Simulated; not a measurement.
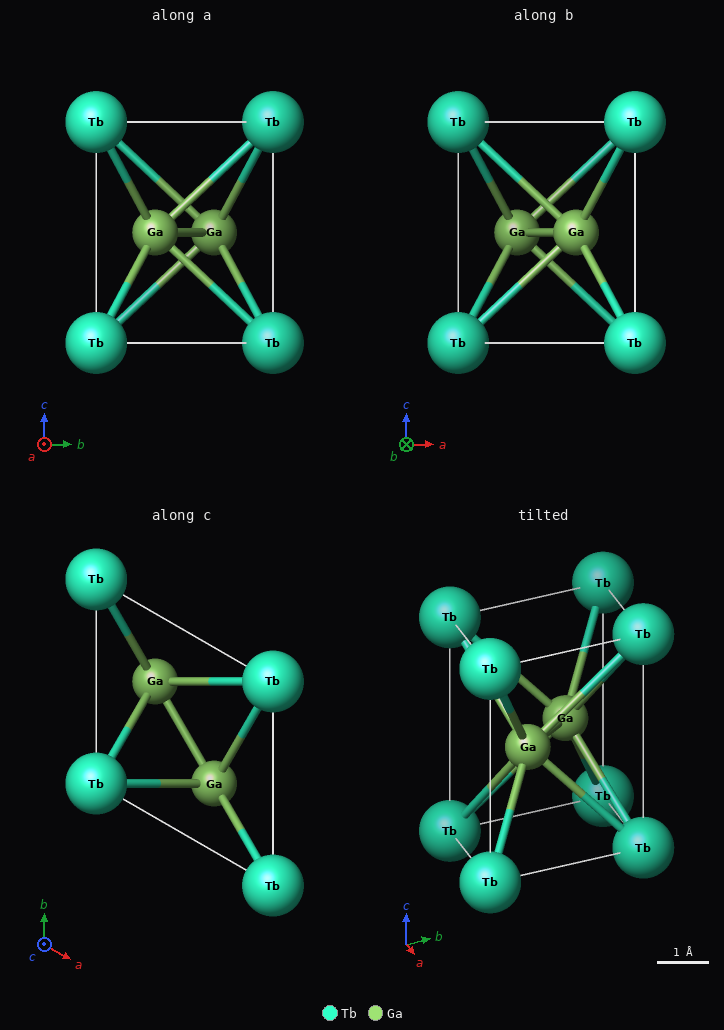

Figure: ball-and-stick view along the a axis, along the b axis, along the c axis and slightly off an axis. The frame is the conventional unit cell; atoms at its boundary are shown with their periodic copies.

Lattice parameters: a = 4.062 Å, b = 4.062 Å, c = 4.398 Å, α = 90.00°, β = 90.00°, γ = 120.00°. Put a along x and b in the xy plane.

### Transcribe the picture into a POSCAR file.

```
Tb Ga
1.0
     4.062    0.000    0.000
    -2.031    3.517    0.000
     0.000    0.000    4.398
Tb Ga
1 2
Direct
  0.0000 0.0000 0.0000
  0.3333 0.6667 0.5000
  0.6667 0.3333 0.5000
```

The model was built from a structure type known for this compound. Earlier steps of the study, as a rule a relaxation of our own, may have changed the cell and positions, so they can lie some per cent off the listed ones. It was set up as input for a calculation with the program.

The PBE+U single point with spin-orbit coupling behind this (3 atoms in its input) was stopped at its time limit after 5.5 min of wall time on 4 threads of Arm Neoverse V1, with a peak memory of 1.7 GiB. The host was shared, so the time is rough. The program was a development build.
